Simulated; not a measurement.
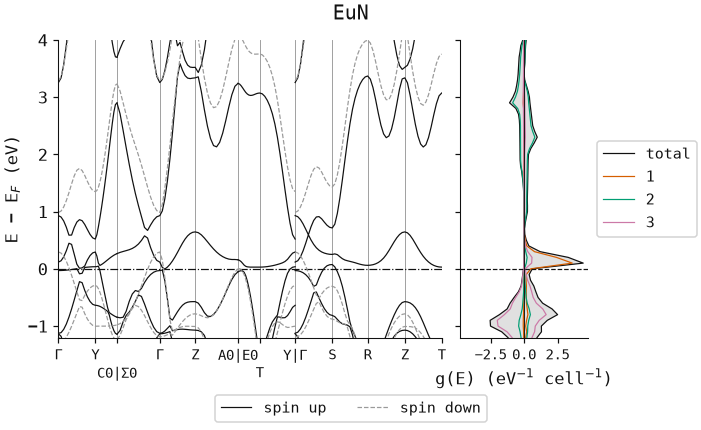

Band structure and density of states. Energies are counted from the Fermi level. The partial curves are projected on Löwdin-orthogonalised atomic shells. Spin-down states are drawn negative.

Calculation on EuN, space group Amm2 (No. 38), 2 atoms in the cell, WC type.

Computed with an electronic-structure code: DFT PBE+U, scalar-relativistic, plane waves, PAW, Ueff = 6 eV on Eu f, spin-polarised, 10×10×10 k mesh, 420 eV cutoff.

### The numbered curves are projections. Which is which? The candidates: Eu 4f, Eu 5d, N 2p.

1 is Eu 4f; 2 is Eu 5d; 3 is N 2p.

### Is there a gap at the Fermi level?

A metal: bands cross the Fermi level along this path.

The structure was built from a prototype or by substitution, so it need not be a known phase. Spin-orbit coupling is left out, which matters for Eu.

Cost: the run behind this (2 atoms in its input, 2 SCF iterations) took 24 s of wall time on 2 threads of AMD EPYC 9R45 (Zen 5), with a peak memory of 0.91 GiB. The host was shared, and the program was a development build.
